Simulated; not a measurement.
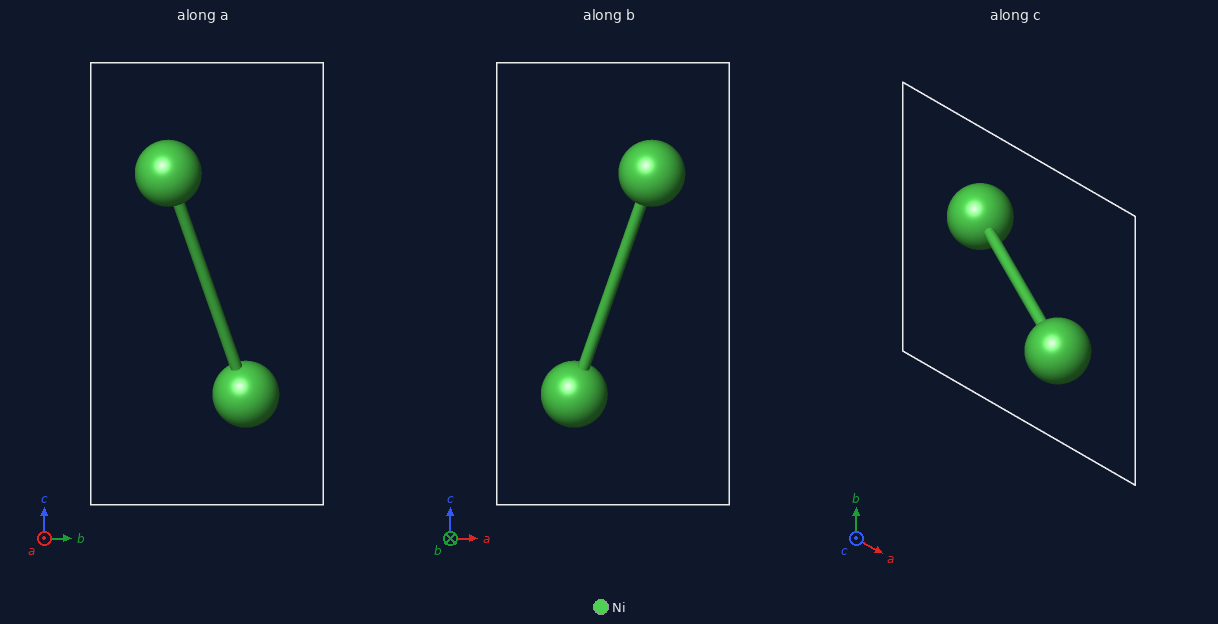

Drawn in the ball-and-stick manner and seen along the a axis, along the b axis and along the c axis. The lines enclose the conventional unit cell; boundary atoms appear with their images.

Lattice parameters: a = 2.443 Å, b = 2.443 Å, c = 4.018 Å, α = 90.00°, β = 90.00°, γ = 120.00°. Put a along x and b in the xy plane.

**Express the structure as a POSCAR file.**

```
Ni
1.0
     2.443    0.000    0.000
    -1.222    2.116    0.000
     0.000    0.000    4.018
Ni
2
Direct
  0.3333 0.6667 0.2500
  0.6667 0.3333 0.7500
```

It derives from a structure type filled with this element by a generator (whether the element takes this form wasn't checked). It is drawn as it came out of a relaxation with DFT, PBEsol, plane waves (420 eV) with PAW, scalar-relativistic.

The PBEsol relaxation behind this (2 atoms in its input) took 10 s on 2 threads (processor not recorded). The program was a development build.
